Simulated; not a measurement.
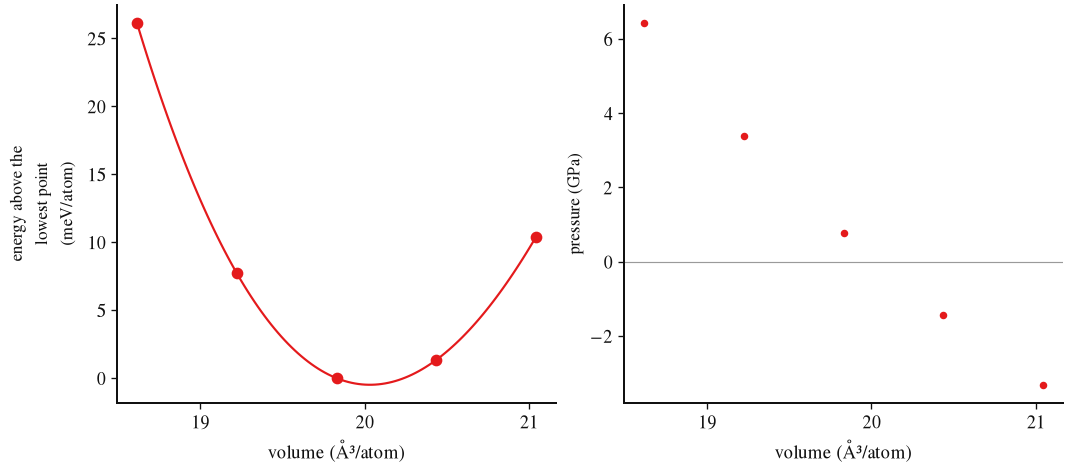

The figure shows the energy above the lowest point and pressure against volume for ZnS, space group F-43m (No. 216) (one of a set of cubic test structures, which need not be the stable phase).

Method: equation of state of a cubic crystal from periodic Kohn-Sham density functional theory without spin, third-order Birch-Murnaghan fit to the free energies; pressure corrected for the finite basis (development build). Level: HSE06.

```csv
setting,value
structure type,zinc blende
atoms in cell,2
space group number,216
lattice centring,face-centred primitive
k mesh,4×4×4
occupation method,Fermi–Dirac
occupation width,0.05 eV
wave cutoff,700 eV
datasets,hard PAW
density tolerance,1e-10 eV
bands,17
density cutoff ratio,4
search for lower states,default
exchange singularity,regularized
```

**What equilibrium volume and bulk modulus follow from the curve?**

A third-order Birch–Murnaghan fit gives V0 = 20.03 Å³/atom, B0 = 74.7 GPa and B′ = 4.4.

**What does the pressure do across the range?**

It falls from 6.429 GPa at volume 18.62 Å³/atom to −3.315 GPa at 21.04 Å³/atom, and changes sign near 20.04 Å³/atom.

Note: modest k-mesh, values are not fully converged in k; pseudopotentials made with PBE, not this functional.
